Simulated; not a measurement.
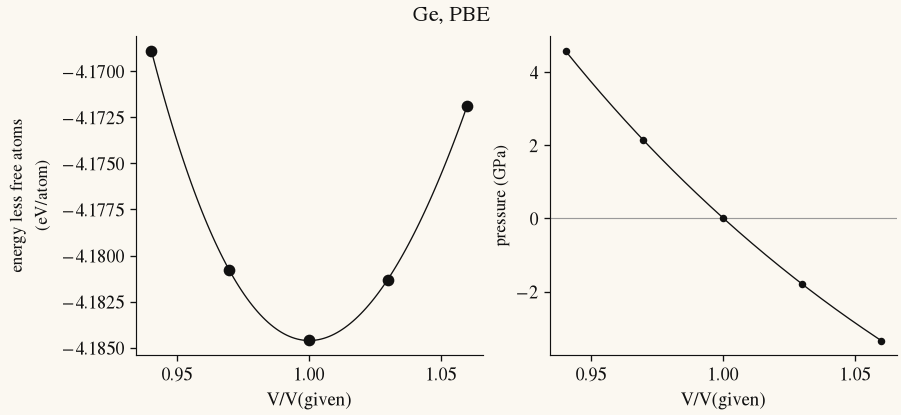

Plotted: energy less free atoms and pressure against V/V(given) for Ge, space group P6_3/mmc (No. 194).

Cell as given: a = 2.976 Å, b = 2.976 Å, c = 5.053 Å, α = 90.00°, β = 90.00°, γ = 120.00°; 2 atoms.

Method: periodic Kohn-Sham DFT of a crystal at fixed atoms, scaled to the stated factor times the given cell; pressure positive in compression, energy less spherical unpolarised free atoms. Level: PBE.

- method: all-electron LAPW
- relativity: scalar
- k mesh: 15×15×8
- occupations: Fermi–Dirac
- smearing width: 0.05 eV
- basis error target: 0.5 (meV/atom)
- nucleus: Gaussian

V(given) is 19.38 Å³/atom.

Question: What equilibrium volume and bulk modulus follow from the curve?

Answer: A third-order Birch–Murnaghan fit gives V0 = 19.38 Å³/atom, B0 = 65.2 GPa and B′ = 4.3.

Question: How does the pressure vary with V/V(given)?

Answer: It falls from 4.578 GPa at V/V(given) 0.941 to −3.339 GPa at 1.060, and changes sign near 1.000.

Caveats: the atomic fractions, and in a volume scan the shape, are frozen while scaling, which makes layered, chain and framework solids too stiff.

Cost: 5 timed runs behind this (inputs of 2 atoms) took 41 to 54 s of wall time each (median 41 s), on one thread of Arm Neoverse N1. Launch command: `dft run input.yaml --threads 1 --pin off --max-ram 2048MiB --backend cpu --events-out ev --progress --plain --runs-dir out`. The hosts were shared, and the program was a development build.
